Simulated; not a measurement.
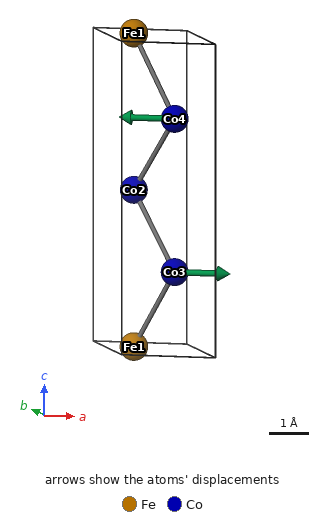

Normal modes of solid FeCo$_{3}$ (a generated structure), at the zone centre. The optical levels lie at 53 (×2), 84 (×2), 127 (×2), 215, 221, 275 cm⁻¹. One mode is drawn. Displacements are drawn as green arrows; their common scale and sign are arbitrary. Style: ball-and-stick. Shown: the cell of the calculation, slightly off an axis.

These are results of an electronic-structure code, DFT PBE, scalar-relativistic, plane waves, PAW, not measurements. (plane-wave cutoff 420 eV; k-point mesh 24 × 24 × 6; occupations gaussian; smearing width 0.2 eV; collinear spin)

The frequencies depend somewhat on the k-mesh and the smearing.

Which of these frequencies is the drawn mode's?

The level at 84 cm⁻¹. This is the E″ mode (doubly degenerate; one member of the set is drawn), optical level 2 of 6, counted from below, Raman-active by symmetry. The Fe and Co (1d) atoms stay at rest; atoms of one kind move against one another, with no net shift of their sublattice.

Run time: the PBE phonon run behind this needed 33 min on 4 threads of Intel Xeon at 2.7 GHz, with a peak memory of 5.8 GiB. Launch command: `dft run input.yaml --threads 4 --pin off --max-ram 8192MiB --backend cpu --events-out ev --progress --plain --runs-dir out`. The host was shared, and the program was a development build.
